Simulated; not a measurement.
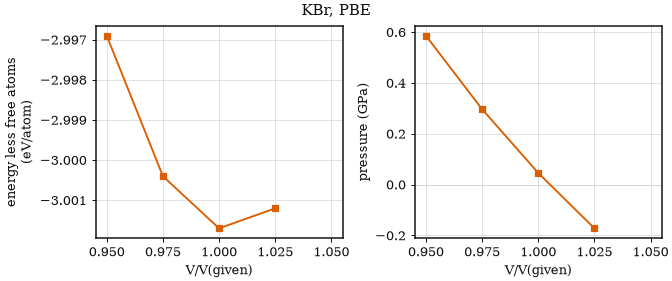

The picture above shows the energy less free atoms and pressure against V/V(given) for KBr, space group F-43m (No. 216) (cell built by us, not taken from a database).

Cell as given: a = 5.253 Å, b = 5.253 Å, c = 5.253 Å, α = 60.00°, β = 60.00°, γ = 60.00°; 2 atoms.

How it was computed, with an electronic-structure code: periodic Kohn-Sham DFT of a crystal at fixed atoms, scaled to the stated factor times the given cell; pressure positive in compression, energy less spherical unpolarised free atoms. Level: PBE.

- method: all-electron LAPW
- relativity: scalar
- k mesh: 11×11×11
- occupations: Fermi–Dirac
- smearing width: 0.08 eV
- basis error target: 0.25 (meV/atom)
- nucleus: Gaussian

V(given) is 51.26 Å³/atom.

The point at V/V(given) 1.050 is left out of the plot. What does the calculation give there?

```json
{"V/V(given)": "1.050", "energy less free atoms (eV/atom)": "-2.9990", "pressure (GPa)": "-0.362"}
```

Time and hardware: 5 timed runs behind this (inputs of 2 atoms) took 25 to 32 s of wall time each (median 26 s), on one thread (processor not recorded). The program was a development build.
